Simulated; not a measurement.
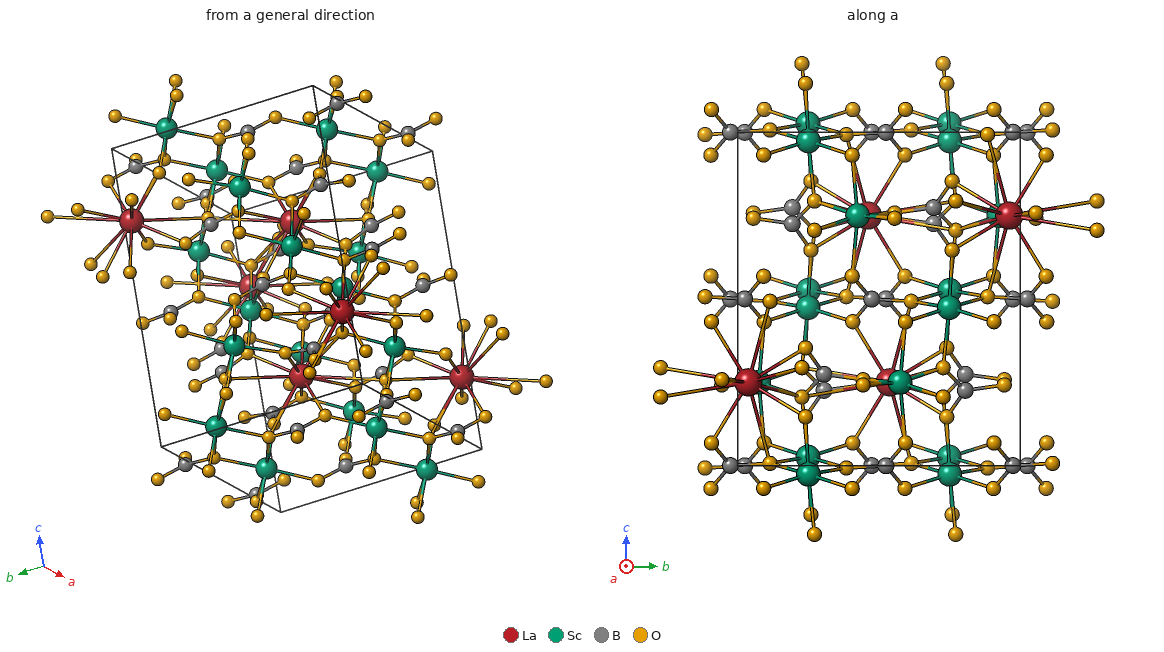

Ball-and-stick model, viewed from a general direction and along the a axis. The conventional unit cell is drawn as a box. Some neighbours outside the box are added.

Bonding distances used: B–O up to 1.74 Å, La–O up to 3.53 Å, O–Sc up to 2.63 Å (cut-off distances).

The composition is LaSc3B4O12.

What is the coordination of Sc?

Six O in a distorted octahedral arrangement.

What is B bonded to?

Each B has three O in a trigonal planar arrangement.

How far does the bonding extend?

The bonds build a three-dimensional framework.

Starting structure: a structure as deposited in the Crystallography Open Database. Earlier steps of the study may have refined or changed the cell and positions. It was the input of a calculation with the program.

Time and hardware: the run behind this (40 atoms in its input) needed 2.2 min of wall time on one thread of Intel Xeon 6975P-C (Granite Rapids). The host was shared, and the program was a development build.
